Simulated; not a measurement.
## AlIr: a changed input and its effect

System: AlIr (P6/mmm, 4 atoms in the cell).
Method of the first run: DFT PBE, scalar-relativistic, plane waves, PAW, no spin polarisation.

The structure was made by a generator, so it may or may not be a known phase. Text and figures count atoms from 1; the logs count them from 0 in places.

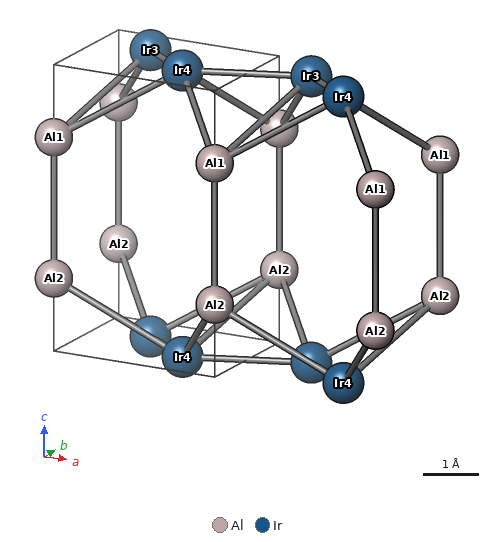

Fig. 1: The starting structure (ball-and-stick view of the cell of the calculation, repeated 2 × 1 × 1, seen slightly off an axis; atoms are numbered from 1 in the order of the input). Near neighbours in the crystal (not all of them lie inside the picture): Al has 2 Al at 2.62 to 2.69 Å and 6 Ir at 2.80 Å; Ir has 6 Al at 2.80 Å and 3 Ir at 2.45 Å.

**The input, the first run**
```yaml
crystal:
  lattice:
    - [4.2476229912, 0.0, 0.0]
    - [-2.1238114956, 3.6785494161, 0.0]
    - [0.0, 0.0, 5.3044974282]
  atoms:
    - { symbol: Al, position: [0.0, 0.0, 0.7466417231] }
    - { symbol: Al, position: [0.0, 0.0, 0.2533582769] }
    - { symbol: Ir, position: [0.3333333333, 0.6666666667, 0.0] }
    - { symbol: Ir, position: [0.6666666667, 0.3333333333, 0.0] }
basis:
  ecutwfc: 420
kpoints:
  mp_grid: { grid: [12, 12, 10] }
hamiltonian:
  xc: pbe
scf:
  occupations: { method: gaussian, width: 0.1 }
output:
  forces: true
  stress: true
  eigenvalues: true
  write_density: true
  write_potential: true
  elf: true
  volumetric_format: npy
relax:
  adjacent_minimum: "off"
  f_tol: 0.01
  max_steps: 80
  cell: { stress_tol: 0.05 }
```

Launched with:
```bash
dft run input.yaml --threads 1 --pin off --max-ram 2560MiB --backend cpu --events-out ev --progress --plain --runs-dir out
```

Hardware: 1 thread of Intel Xeon @ 2.50GHz (Skylake/Cascade Lake), 189 GiB of memory available, shared host.

**Output, shortened to warnings, some set-up lines, iterations and results (the first run)**
```
Basis set: ecut = 420 eV, 1619 PW (Γ), exchange–correlation on 60×60×72 points (8 copies of the dense FFT grid, shifted against one another)
Symmetry: 24 space group operations
k-points: 114 of 1440
Initial density: superposition of atomic densities (neutral atoms: chi_scale 0, normalization atom), corrected by the library's trained network
[...]
SCF iter   1: F=—  HF=-24945.609036 eV  |F-HF|=—  |Δ(HF+E_count)|=         —  Δρ=7.84e-3  dr2=6.36e-2  ethr=1.77e-3  ⟨swp⟩=5.8  Hψ=11967  notcnv=0
SCF iter   2: F=—  HF=-24945.607646 eV  |F-HF|=—  |Δ(HF+E_count)|=   1.39e-3  Δρ=4.63e-3  dr2=3.82e-2  ethr=1.59e-4  ⟨swp⟩=2.0  Hψ=5259  notcnv=0
SCF iter   3: F=—  HF=-24945.600890 eV  |F-HF|=—  |Δ(HF+E_count)|=   6.76e-3  Δρ=5.45e-4  dr2=1.59e-4  ethr=9.56e-5  ⟨swp⟩=2.1  Hψ=3719  notcnv=0
SCF iter   4: F=—  HF=-24945.600987 eV  |F-HF|=—  |Δ(HF+E_count)|=   9.72e-5  Δρ=1.11e-4  dr2=4.52e-6  ethr=3.98e-7  ⟨swp⟩=2.1  Hψ=4132  notcnv=0
SCF iter   5: F=—  HF=-24945.600932 eV  |F-HF|=—  |Δ(HF+E_count)|=   5.52e-5  Δρ=1.35e-5  dr2=9.31e-8  ethr=1.13e-8  ⟨swp⟩=2.2  Hψ=4521  notcnv=0
[... 17 lines ...]
SCF iter   3: F=—  HF=-24945.601591 eV  |F-HF|=—  |Δ(HF+E_count)|=   7.67e-9  Δρ=1.67e-6  dr2=2.28e-9  ethr=5.78e-11  ⟨swp⟩=2.0  Hψ=3643  notcnv=0
SCF iter   4: F=—  HF=-24945.601591 eV  |F-HF|=—  |Δ(HF+E_count)|=  9.46e-11  Δρ=7.25e-7  dr2=8.63e-10  ethr=5.71e-12  ⟨swp⟩=2.0  Hψ=4033  notcnv=0
SCF iter   5: F=-24945.601591 eV  HF=-24945.601591 eV  |F-HF|=7.28e-12  |Δ(HF+E_count)|=  1.49e-10  Δρ=1.03e-7  dr2=1.17e-11  ethr=1.00e-12  ⟨swp⟩=6.0  Hψ=15085  notcnv=0
SCF 4 converged in 5 iterations: F = -24945.601591 eV  dr2 = 1.17e-11
relax step   4: F+E_penalty+E_count = -24945.60159128 eV  Δ(F+E_penalty+E_count) = +4.404e-5 eV  max|allowed force component| = 5.487e-4 eV/Å  Δτ_max = 0.0000 Å  P = -0.016 …
basis re-selected at this cell: Δ(F+E_penalty+E_count) = +4.404e-5 eV, ΔP = +0.000 GPa vs the last step (what re-selecting the basis moved, of the pressure what is left beyond the Pulay correction that the steps carried, after the strain that the cell walked since its last selection, with what the …
SCF converged after 5 iterations
Free energy (F): -24945.601591 eV
Harris-Foulkes:  -24945.601591 eV  (|F-HF|=7.28e-12)
Internal energy: -24945.587198 eV  (E = F + TS)
E sigma→0 (E₀):  -24945.594394 eV
Entropy (-TS):   -0.014394 eV (-3.598 meV/atom)
Fermi energy:    10.528651 eV
--- Per-component energies (eV) ---
  E_band       = -621.324100
  E_kinetic    = 1288.763175
  E_local      = -5661.017816  (includes V_loc(G=0)·N_el)
  E_nonlocal   = 167.981247
  E_hartree    = 2355.029757
  E_xc         = -612.970493
  E_vxc        = -654.732135  (∫ρ·V_xc dr)
  E_paw        = -19382.207449  (= ΣΔE_a)
  E_vpaw       = -472.378456  (= ΣTr[D̂ρ^β])
  E_aug_tail   = 0.000117  (compensation charges beyond the density's cutoff)
  E_ewald      = -3101.165735
  E_smearing   = -0.014394  (= −TS)
  E_closure    = 0.000000  (closes the sum)
  Σ components = -24945.601591   (vs F -24945.601591, Δ=0.00e0)
--- Forces (eV/Å), atoms counted from 1 ---
  atom   1  Al     0.00000000     0.00000000     0.00054871
  atom   2  Al     0.00000000     0.00000000    -0.00054871
  atom   3  Ir    -0.00000000     0.00000000     0.00000000
  atom   4  Ir     0.00000000    -0.00000000     0.00000000
  max |Σ_I F_I| component: 1.08e-19 eV/Å
--- Stress (GPa, compression-positive) ---
       -0.009639       0.000000       0.000000
        0.000000      -0.009639       0.000000
        0.000000       0.000000      -0.028252
  P = ⅓ Tr σ = -0.0158 GPa (-0.158 kbar)
--- Relaxed structure (3 steps of the walk, 3 accepted, 1 SCFs on fresh bases) ---
  F+E_penalty+E_count = -24945.60159128 eV   max|allowed force component| = 5.487e-4 eV/Å   (the final SCF, on the basis selected at the relaxed cell)
  cell:  # Å, volume = 82.8015 Å³
    - [4.244685700101358, 1.0006823571707982e-33, 0.0]
    - [-2.122342850050679, 3.676005647368311, 0.0]
    - [0.0, 0.0, 5.306598990702526]
  atoms:
    - { symbol: Al, position: [1.9461725298923536e-35, -7.362518965897201e-36, 0.7456228289175196] }
[...]
```

The input of the second run differs as follows (lines with − go, lines with + come):
```diff
-  mp_grid: { grid: [12, 12, 10] }
+  mp_grid: { grid: [6, 6, 5] }
+  initial_density: { chi_scale: 0.1 }
-  write_density: true
-  write_potential: true
-  elf: true
-  volumetric_format: npy
```

How does the second run compare with the first run?

The free energy of the second run is 17.0 meV per atom higher, which comes mainly from the change of mesh; a solver setting shouldn't move a converged energy. The SCF takes 23 iterations over all geometry steps against 19. The irreducible k-points go from 114 to 21. On the same kind of shared host the second run took about 0.22 times as long. The two runs start from different initial densities, which also moves the count.

**Output, shortened to warnings, some set-up lines, iterations and results (the second run)**
```
Basis set: ecut = 420 eV, 1619 PW (Γ), exchange–correlation on 60×60×72 points (8 copies of the dense FFT grid, shifted against one another)
Symmetry: 24 space group operations
k-points: 21 of 180
Initial density: superposition of atomic densities (chi_scale 0.1, normalization cell, long waves kept (reshape's long-wave potential 0.01 eV rms))
[...]
SCF iter   1: F=—  HF=-24945.770816 eV  |F-HF|=—  |Δ(HF+E_count)|=         —  Δρ=3.46e-2  dr2=9.21e-1  ethr=3.10e-3  ⟨swp⟩=5.8  Hψ=2181  notcnv=0
SCF iter   2: F=—  HF=-24945.653505 eV  |F-HF|=—  |Δ(HF+E_count)|=   1.17e-1  Δρ=2.10e-2  dr2=4.79e-1  ethr=2.30e-3  ⟨swp⟩=1.7  Hψ=686  notcnv=0
SCF iter   3: F=—  HF=-24945.539971 eV  |F-HF|=—  |Δ(HF+E_count)|=   1.14e-1  Δρ=4.88e-3  dr2=6.43e-2  ethr=1.20e-3  ⟨swp⟩=2.7  Hψ=791  notcnv=0
SCF iter   4: F=—  HF=-24945.532924 eV  |F-HF|=—  |Δ(HF+E_count)|=   7.05e-3  Δρ=2.33e-3  dr2=5.26e-3  ethr=1.61e-4  ⟨swp⟩=2.0  Hψ=697  notcnv=0
SCF iter   5: F=—  HF=-24945.532829 eV  |F-HF|=—  |Δ(HF+E_count)|=   9.50e-5  Δρ=7.35e-4  dr2=1.08e-3  ethr=1.31e-5  ⟨swp⟩=2.4  Hψ=897  notcnv=0
[... 21 lines ...]
SCF iter   5: F=—  HF=-24945.533430 eV  |F-HF|=—  |Δ(HF+E_count)|=  6.00e-10  Δρ=8.19e-7  dr2=8.73e-10  ethr=1.32e-11  ⟨swp⟩=1.8  Hψ=525  notcnv=0
SCF iter   6: F=—  HF=-24945.533430 eV  |F-HF|=—  |Δ(HF+E_count)|=  6.55e-11  Δρ=2.46e-7  dr2=8.00e-11  ethr=2.18e-12  ⟨swp⟩=1.9  Hψ=566  notcnv=0
SCF iter   7: F=-24945.533430 eV  HF=-24945.533430 eV  |F-HF|=1.09e-11  |Δ(HF+E_count)|=    0.00e0  Δρ=4.37e-8  dr2=2.33e-12  ethr=1.00e-12  ⟨swp⟩=4.1  Hψ=1695  notcnv=0
SCF 4 converged in 7 iterations: F = -24945.533430 eV  dr2 = 2.33e-12
relax step   4: F+E_penalty+E_count = -24945.53343028 eV  Δ(F+E_penalty+E_count) = +2.948e-5 eV  max|allowed force component| = 8.547e-4 eV/Å  Δτ_max = 0.0000 Å  P = +0.003 …
basis re-selected at this cell: Δ(F+E_penalty+E_count) = +2.948e-5 eV, ΔP = -0.000 GPa vs the last step (what re-selecting the basis moved, of the pressure what is left beyond the Pulay correction that the steps carried, after the strain that the cell walked since its last selection, with what the …
SCF converged after 7 iterations
Free energy (F): -24945.533430 eV
Harris-Foulkes:  -24945.533430 eV  (|F-HF|=1.09e-11)
Internal energy: -24945.505259 eV  (E = F + TS)
E sigma→0 (E₀):  -24945.519345 eV
Entropy (-TS):   -0.028172 eV (-7.043 meV/atom)
Fermi energy:    10.508063 eV
--- Per-component energies (eV) ---
  E_band       = -621.592574
  E_kinetic    = 1288.614768
  E_local      = -5651.465404  (includes V_loc(G=0)·N_el)
  E_nonlocal   = 167.931240
  E_hartree    = 2350.153933
  E_xc         = -612.911680
  E_vxc        = -654.653763  (∫ρ·V_xc dr)
  E_paw        = -19382.177783  (= ΣΔE_a)
  E_vpaw       = -472.327484  (= ΣTr[D̂ρ^β])
  E_aug_tail   = 0.000117  (compensation charges beyond the density's cutoff)
  E_ewald      = -3105.650448
  E_smearing   = -0.028172  (= −TS)
  E_closure    = -0.000000  (closes the sum)
  Σ components = -24945.533430   (vs F -24945.533430, Δ=0.00e0)
--- Forces (eV/Å), atoms counted from 1 ---
  atom   1  Al     0.00000000     0.00000000    -0.00085467
  atom   2  Al     0.00000000     0.00000000     0.00085467
  atom   3  Ir     0.00000000    -0.00000000     0.00000000
  atom   4  Ir     0.00000000     0.00000000     0.00000000
  max |Σ_I F_I| component: 0.00e0 eV/Å
--- Stress (GPa, compression-positive) ---
        0.004053      -0.000000       0.000000
       -0.000000       0.004053       0.000000
        0.000000       0.000000       0.002149
  P = ⅓ Tr σ = 0.0034 GPa (0.034 kbar)
--- Relaxed structure (3 steps of the walk, 3 accepted, 1 SCFs on fresh bases) ---
  F+E_penalty+E_count = -24945.53343028 eV   max|allowed force component| = 8.547e-4 eV/Å   (the final SCF, on the basis selected at the relaxed cell)
  cell:  # Å, volume = 82.8138 Å³
    - [4.2490977399505985, -7.505117678780987e-34, 0.0]
    - [-2.1245488699752992, 3.6798265859602624, 0.0]
    - [0.0, 0.0, 5.296372265765156]
  atoms:
    - { symbol: Al, position: [3.205019245963215e-36, -3.27223065150987e-36, 0.746675832011346] }
[...]
```

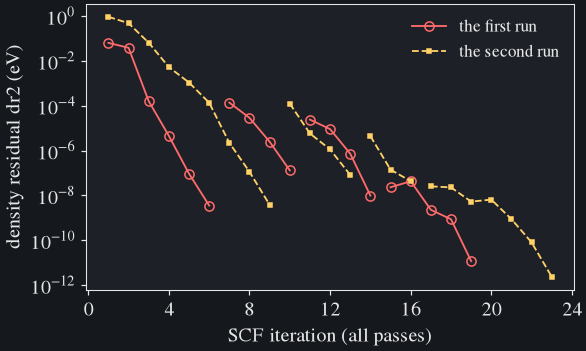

Fig. 2: Convergence of the two runs: density residual dr2 against the SCF iteration. A break in a curve parts two SCF passes. The first run takes 19 iterations in all, and the second run takes 23.

**The two runs side by side**

| quantity | the first run | the second run |
| --- | --- | --- |
| outcome | converged | converged |
| free energy per atom (eV) | −6236.4004 | −6236.3834 |
| energy per atom, smearing taken to zero (eV) | −6236.3986 | −6236.3798 |
| gap on the mesh (eV) | 0.00 | 0.00 |
| pressure (GPa) | −0.02 | 0.00 |
| largest force (eV/Å) | 0.001 | 0.001 |
| SCF iterations | 19 | 23 |
| irreducible k-points | 114 | 21 |
| wall time (shared host) | 1.8 min | 24 s |

For both runs: Spin–orbit coupling is left out, which matters for Ir. For the second run: These settings are looser than, or depart from, a standard set-up, so the numbers are not reference values for this system.
